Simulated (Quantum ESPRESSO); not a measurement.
# Energy of CdSe along an even scaling of the cell

System: CdSe (Pm-3m, 2 atoms in the cell).
Method: Kohn-Sham DFT of a periodic cell, PBE, SSSP 1.3 efficiency PBE, no spin polarisation (Quantum ESPRESSO 7.5).

The 7 runs differ only in the geometry, by an even scaling of the cell at fixed fractional positions. The structure was built on a prototype by a generator; it need not be a known phase.

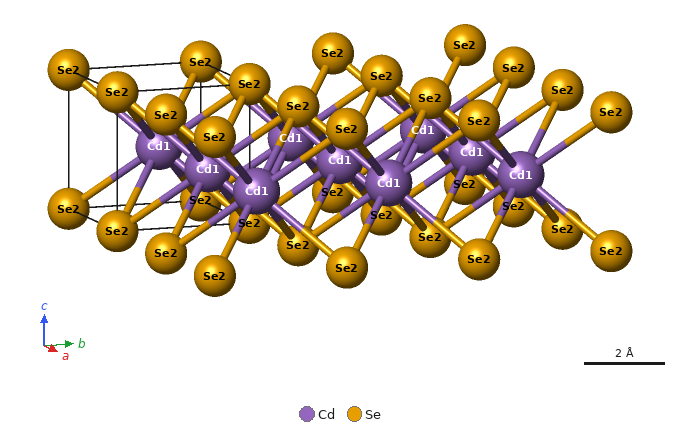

Figure 1. The structure of run 4 (ball-and-stick view of the cell of the calculation, repeated 3 × 3 × 1, seen slightly off an axis; atoms are numbered from 1 in the order of the input).

## The input of run 4
```
&CONTROL
  calculation = 'scf'
  prefix = 'pwscf'
  outdir = './tmp'
  pseudo_dir = './pseudo'
  tprnfor = .true.
  tstress = .true.
  disk_io = 'low'
/
&SYSTEM
  ibrav = 0
  nat = 2
  ntyp = 2
  ecutwfc = 60
  ecutrho = 480
  nbnd = 15
  occupations = 'smearing'
  smearing = 'fd'
  degauss = 0.00367493
/
&ELECTRONS
  conv_thr = 4d-10
  electron_maxstep = 120
  mixing_beta = 0.5
/
ATOMIC_SPECIES
Cd   112.4140 Cd.pbe-dn-rrkjus_psl.0.3.1.UPF
Se    78.9710 Se_pbe_v1.uspp.F.UPF
CELL_PARAMETERS angstrom
   3.5568600000    0.0000000000    0.0000000000
   0.0000000000    3.5568600000    0.0000000000
   0.0000000000    0.0000000000    3.5568600000
ATOMIC_POSITIONS crystal
Cd     0.5000000000    0.5000000000    0.5000000000
Se     0.0000000000    0.0000000000    0.0000000000
K_POINTS automatic
8 8 8 0 0 0
```

## File pp_density.in of run 4
```
&INPUTPP
  prefix = 'pwscf'
  outdir = './tmp'
  filplot = 'density.dat'
  plot_num = 0
/
&PLOT
  nfile = 1
  filepp(1) = 'density.dat'
  iflag = 3
  output_format = 6
  fileout = 'density.cube'
/
```

## File pp_potential.in of run 4
```
&INPUTPP
  prefix = 'pwscf'
  outdir = './tmp'
  filplot = 'potential.dat'
  plot_num = 11
/
&PLOT
  nfile = 1
  filepp(1) = 'potential.dat'
  iflag = 3
  output_format = 6
  fileout = 'potential.cube'
/
```

Command:
```bash
OMP_NUM_THREADS=1 pw.x -in pw.in > pw.out
OMP_NUM_THREADS=1 pp.x -in pp_density.in > pp_density.out
OMP_NUM_THREADS=1 pp.x -in pp_potential.in > pp_potential.out
```

Lattice vectors (Å) and fractional positions of run 4:
```
   3.556860    0.000000    0.000000
   0.000000    3.556860    0.000000
   0.000000    0.000000    3.556860
Cd  0.500000  0.500000  0.500000
Se  0.000000  0.000000  0.000000
```

Run 5 has the same physical settings and fractional positions; its lattice vectors (Å) are:
```
   3.580416    0.000000    0.000000
   0.000000    3.580416    0.000000
   0.000000    0.000000    3.580416
```

## Results, with one run withheld

| run | volume per atom (Å³) | free energy per atom, from the lowest run given (meV) | pressure (GPa) |
| --- | --- | --- | --- |
| 1 | 21.149 | 17.16 | 4.14 |
| 2 | 21.599 | 7.50 | 2.61 |
| 3 | 22.049 | 1.93 | 1.23 |
| 4 | 22.499 | 0.00 | 0.02 |
| 5 | 22.949 | ? | ? |
| 6 | 23.399 | 5.63 | −2.09 |
| 7 | 23.849 | 12.53 | −2.96 |

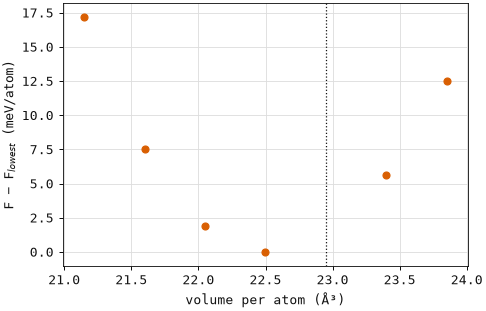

Figure 2. Free energy per atom of the runs given; the dotted line marks run 5.

Estimate the energy of run 5 from the others.

A cubic polynomial in V^(−2/3) (the Birch–Murnaghan form), fitted to the 6 runs given, misses them by under 0.01 meV per atom. With x = V^(−2/3) − 0.12588 Å⁻², it reads F = 0.15372 + 607.89 x + 5.8374e+05 x² + 1.2113e+06 x³ (meV per atom). At run 5 it gives 1.35 meV per atom, and the run itself gives 1.35. The slope of the fit gives a pressure −dF/dV of −1.02 GPa there, and the run prints −1.09 GPa. The two needn't agree exactly: the fit is approximate, and the printed stress carries an error of its own. The fit has its minimum at 22.530 Å³ per atom, where V d²F/dV² gives 57.8 GPa: the bulk modulus at this level, since symmetry fixes the shape and the positions.

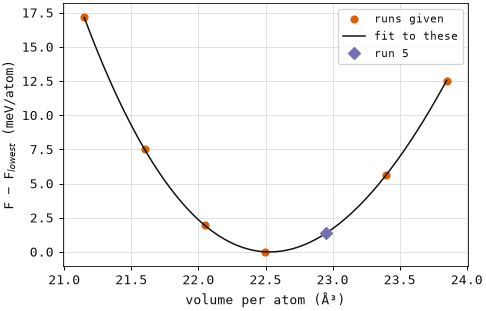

Figure 3. The fit and the withheld run.

## Some lines of the output (run 5)
```
[...]
     total energy              =    -165.85326685 Ry
     total energy              =    -165.85329914 Ry
     total energy              =    -165.85323335 Ry
     total energy              =    -165.85326418 Ry
     total energy              =    -165.85326439 Ry
     total energy              =    -165.85326442 Ry
     total energy              =    -165.85326420 Ry
     total energy              =    -165.85326424 Ry
     total energy              =    -165.85326425 Ry
     the Fermi energy is     8.2129 ev
!    total energy              =    -165.85326426 Ry
     The total energy is F=E-TS. E is the sum of the following terms:
     Computing stress (Cartesian axis) and pressure
          total   stress  (Ry/bohr**3)                   (kbar)     P=      -10.86
```

Run times: 7 timed runs behind this (PBE single point; inputs of 2 atoms) took 23 to 49 s of wall time each (median 31 s), on one thread of Arm Neoverse V2. The hosts were shared with other jobs, which can slow a run.
